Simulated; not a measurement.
Input

```
crystal:
  lattice:
    - [2.5088397598, 0.0, 0.0]
    - [-1.2544198799, 2.172718966, 0.0]
    - [0.0, 0.0, 17.5]
  atoms:
    - { symbol: B, position: [0.3333333333, 0.6666666667, 0.2571428571] }
    - { symbol: "N", position: [0.6666666667, 0.3333333333, 0.257084507] }
    - { symbol: B, position: [0.5, 1.3333333333, 0.4544434779] }
    - { symbol: "N", position: [0.1666666667, 1.6666666667, 0.4544951026] }
basis:
  ecutwfc: 420
kpoints:
  mp_grid: { grid: [12, 12, 1] }
hamiltonian:
  xc: pbe
  dispersion: d3bj
scf:
  occupations: { method: gaussian, width: 0.05 }
output:
  forces: true
  eigenvalues: true
  write_density: true
  write_potential: true
  elf: true
  volumetric_format: npy
relax:
  adjacent_minimum: "off"
  f_tol: 0.003
  max_steps: 20
  constraints: [{ site: 0 }, { sites: [1, 2, 3], fix: xy }]
efield:
  axis: 3
  dipole_correction: true
  ramp_width: 0.04
```

Command:

```sh
dft run input.yaml --threads 1 --pin off --max-ram 3072MiB --backend cpu --events-out ev --progress --plain --runs-dir out
```

The fields are those of the relaxed geometry.

Level of theory: DFT PBE+D3(BJ), scalar-relativistic, plane waves, PAW.

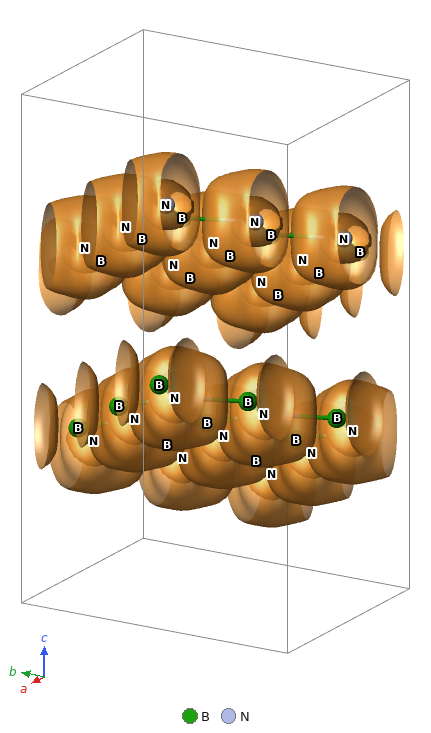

BN (slab). Isosurface of the ELF at 0.7 (orange), seen at an oblique angle. Only the valence region is drawn (cores and ρ < 0.01 e/Å³ removed). Sticks mark near contacts.

In a PAW calculation such maps are meaningful between the atoms, not at the nuclei.

> Where are the electrons localised?

The surface consists of two regions on N in which the atom's valence shell and bonds are merged, counted in one cell of 4 atoms. Counts are for one cell; the picture repeats the cell along the surface. Profiles from the grid: B–N (1.45 Å): the ELF peaks at about 0.95 between the atoms (a shared but strongly polarised pair).

A run of the PBE+D3(BJ) relaxation behind this (4 atoms in its input) took 41 s on one thread of Intel Xeon Platinum 8259CL (Skylake/Cascade Lake), with a peak memory of 0.46 GiB. The host was shared with other jobs. The program was a development build.
